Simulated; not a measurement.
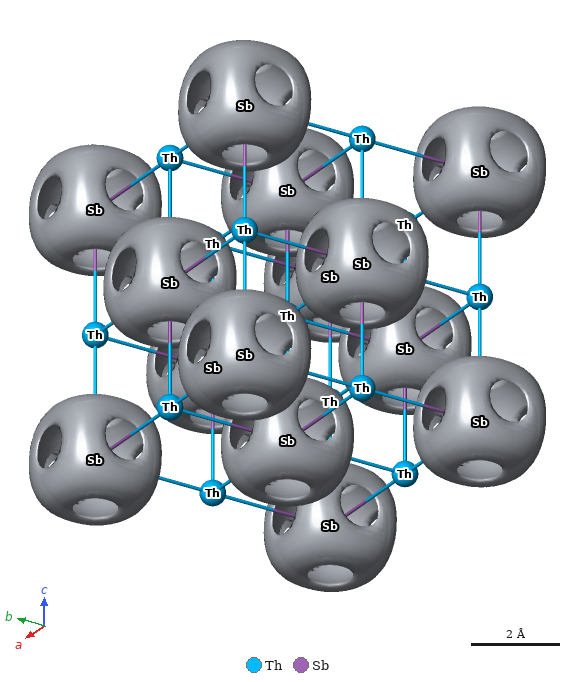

Figure 1: ThSb. Isosurface of the ELF at 0.6 (grey), seen at an oblique angle. Core shells and regions of very low density are left out. Sticks mark near contacts.

Space group Fm-3m; started from the rocksalt prototype; computed without spin polarisation.

These are results of DFT HSE06, scalar-relativistic, plane waves, PAW, not measurements.

Input

```
crystal:
  lattice:
    - [0.0, 3.1701812076, 3.1701812076]
    - [3.1701812076, 0.0, 3.1701812076]
    - [3.1701812076, 3.1701812076, 0.0]
  atoms:
    - { symbol: Th, position: [0.5, 0.5, 0.5] }
    - { symbol: Sb, position: [0.0, 0.0, 0.0] }
basis:
  ecutwfc: 420
  ecutrho_ratio: 4
kpoints:
  mp_grid: { grid: [6, 6, 6] }
  band_path:
    path:
      - [[0.0, 0.0, 0.0], [0.5, 0.0, 0.5], [0.625, 0.25, 0.625]]
      - [[0.375, 0.375, 0.75], [0.0, 0.0, 0.0], [0.5, 0.5, 0.5], [0.5, 0.25, 0.75], [0.5, 0.0, 0.5]]
    npoints: 4
hamiltonian:
  xc: hse06
scf:
  occupations: { method: gaussian, width: 0.05 }
  n_extra_bands: 8
output:
  forces: true
  stress: true
  eigenvalues: true
  populations: true
  hubbard: { sites: [{ species: Th, l: f }] }
  dos: { projected: true, de: 0.02 }
  bader: false
  write_density: true
  write_potential: true
  elf: true
  volumetric_format: npy
```

Command:

```sh
dft run input.yaml --threads 4 --pin off --max-ram 6144MiB --backend cpu --events-out ev --progress --plain --runs-dir out
```

Below, planes, directions and counts refer to the conventional cell (a = 6.34 Å, b = 6.34 Å, c = 6.34 Å, α = 90.00°, β = 90.00°, γ = 90.00°).

Question: Identify the bonds, lone pairs and shells in this picture.

Answer: The surface consists of four regions wrapped around Sb (the valence shell of each), counted in one cell of 8 atoms. Any copies at cell faces, edges or corners count once. Profiles from the grid: Th–Sb (3.17 Å): the ELF peaks at about 0.55 in the valence shell of Sb, 1.3 Å from its nucleus, and drops to about 0.25 between the two atoms (no shared electron pair shows on this line).

Question: Metal or insulator at this level of theory?

Answer: It has no gap at the Fermi level at this level of theory.

A run of the HSE06 single point behind this (2 atoms in its input) took 4.5 min of wall time on 4 threads of Intel Xeon Platinum 8259CL (Skylake/Cascade Lake), with a peak memory of 2.2 GiB. The host was shared, so the time is rough. The program was a development build.
